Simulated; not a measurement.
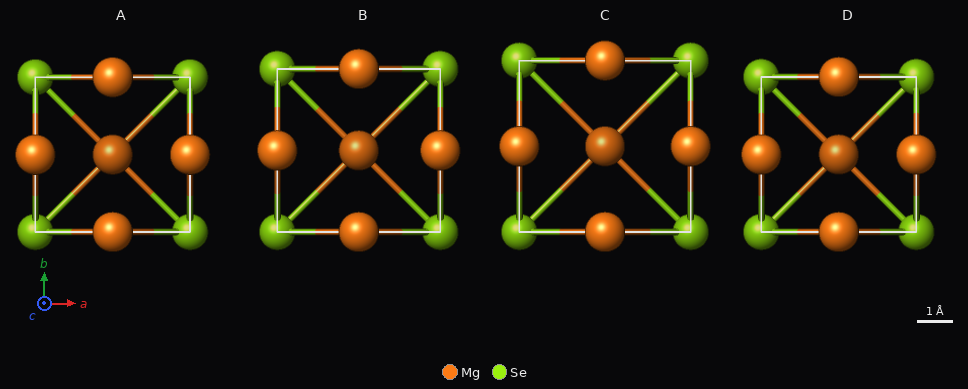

4 geometries from one relaxation of solid Mg$_{3}$Se (a generated structure, set up in P4/mmm) (coarse preliminary run), in shuffled order. Style: ball-and-stick. Shown: the cell of the calculation, along the c axis.

Level of theory: DFT PBE, scalar-relativistic, plane waves, PAW. (plane-wave cutoff 420 eV; k-point mesh 4 × 4 × 4; occupations gaussian; smearing width 0.1 eV; no spin polarisation; cell and atoms relaxed; force threshold 0.04 eV/Å; at most 70 steps)

> Order the frames from highest to lowest energy.

C, B, A, D. They are steps 0, 1, 2, 5, at +97.1 meV per atom, +20.4 meV per atom, +5.5 meV per atom relative to the last. Over 4 accepted moves (5 points after the start) the energy falls by 97.1 meV per atom. All forces vanish by symmetry, so only the cell relaxes. Pressure: −5.03 GPa at the start and −0.10 GPa at the end. At 1 point the geometry stayed and the basis and grid were re-selected for the new cell (energy shift of 0.1 meV per atom at most each time). The atoms keep their places relative to the cell (all moves are under 0.005 Å). Cell: a = b 4.965 → 4.490 Å (−9.6 %), c 4.287 → 4.406 Å (+2.8 %). Volume −15.9 %. Some distances before and after: Mg–Se 3.511 → 3.175 Å, Mg–Se 3.280 → 3.145 Å. The space group, which depends on the tolerance, stays P4/mmm (No. 123). Cost: 20 s on 1 thread of Intel(R) Xeon(R) Platinum 8259CL CPU @ 2.50GHz (Skylake/Cascade Lake), on a shared host, peak memory 0.44 GiB.
